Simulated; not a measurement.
This input was run:

```
crystal:
  lattice:
    - [6.8913306, 0.0, 0.0]
    - [0.0, 4.4022418, 0.0]
    - [0.0, 0.0, 7.4273396]
  atoms:
    - { symbol: Mg, position: [0.84488, 0.75, 0.398736] }
    - { symbol: Mg, position: [0.65512, 0.25, 0.898736] }
    - { symbol: Mg, position: [0.34488, 0.75, 0.101264] }
    - { symbol: Mg, position: [0.15512, 0.25, 0.601264] }
    - { symbol: Se, position: [0.772424, 0.25, 0.570853] }
    - { symbol: Se, position: [0.727576, 0.75, 0.070853] }
    - { symbol: Se, position: [0.272424, 0.25, 0.929147] }
    - { symbol: Se, position: [0.227576, 0.75, 0.429147] }
basis:
  ecutwfc: 500
kpoints:
  mp_grid: { grid: [4, 6, 4] }
  band_path:
    path:
      - [[0.0, 0.0, 0.0], [0.5, 0.0, 0.0], [0.5, 0.5, 0.0], [0.0, 0.5, 0.0], [0.0, 0.0, 0.0], [0.0, 0.0, 0.5], [0.5, 0.0, 0.5], [0.5, 0.5, 0.5], [0.0, 0.5, 0.5], [0.0, 0.0, 0.5]]
      - [[0.5, 0.0, 0.0], [0.5, 0.0, 0.5]]
      - [[0.0, 0.5, 0.0], [0.0, 0.5, 0.5]]
      - [[0.5, 0.5, 0.0], [0.5, 0.5, 0.5]]
    npoints: 14
hamiltonian:
  xc: r2scan
scf:
  occupations: { method: gaussian, width: 0.02 }
  n_extra_bands: 20
output:
  forces: true
  stress: true
  eigenvalues: true
  populations: true
  dos: { projected: true, de: 0.02, nscf_kmesh: { grid: [6, 9, 6] } }
  bader: true
  write_density: true
  write_potential: true
  elf: true
  volumetric_format: npy
```

Run as:
```bash
dft run input.yaml --threads 4 --pin off --max-ram 8192MiB --backend cpu --events-out ev --progress --plain --runs-dir out
```

What will the band structure and density of states look like? The path is Γ–X–S–Y–Γ–Z–U–R–T–Z|X–U|Y–T|S–R.

A wide-gap semiconductor or insulator. The gap along this path is 3.03 eV and direct: both edges lie at Γ. The top valence level at Γ is a single band, not degenerate (spin aside). The top valence band spans 0.8 eV and the lowest conduction band 2.4 eV. The direct gaps are 5.88 eV at Y, 4.76 eV at X and 5.18 eV at R.

The structure is an invented one, so it need not be a known or stable phase.

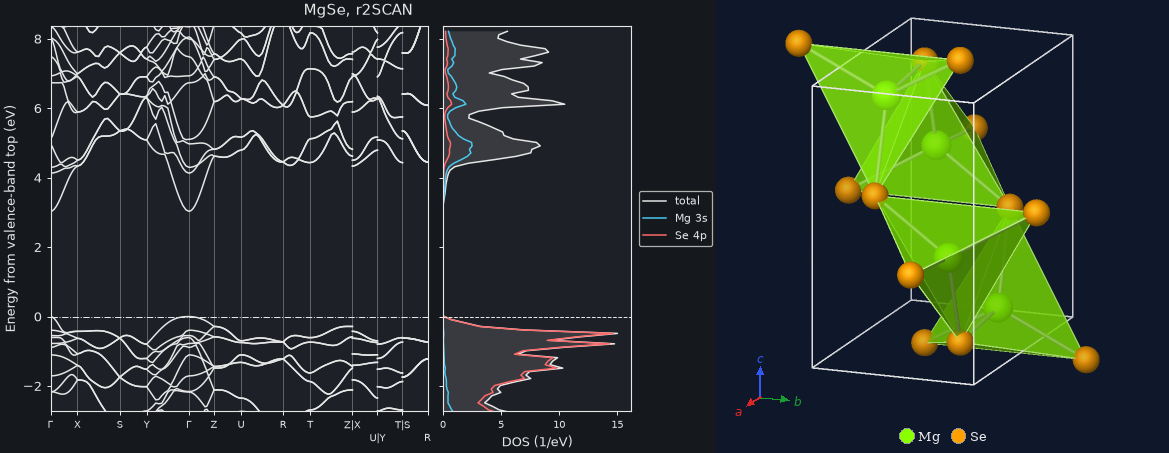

Band structure and density of states, beside the structure. Energies are counted from the top of the valence band. The partial curves are projected on Löwdin-orthogonalised atomic shells; they sum to less than the total at higher energies, where shells without a projector contribute.

Run time: the r2SCAN single point behind this (8 atoms in its input) took 87 s of wall time on 4 threads of Arm Neoverse V2, with a peak memory of 2.3 GiB. The host was shared with other jobs. The program was a development build.
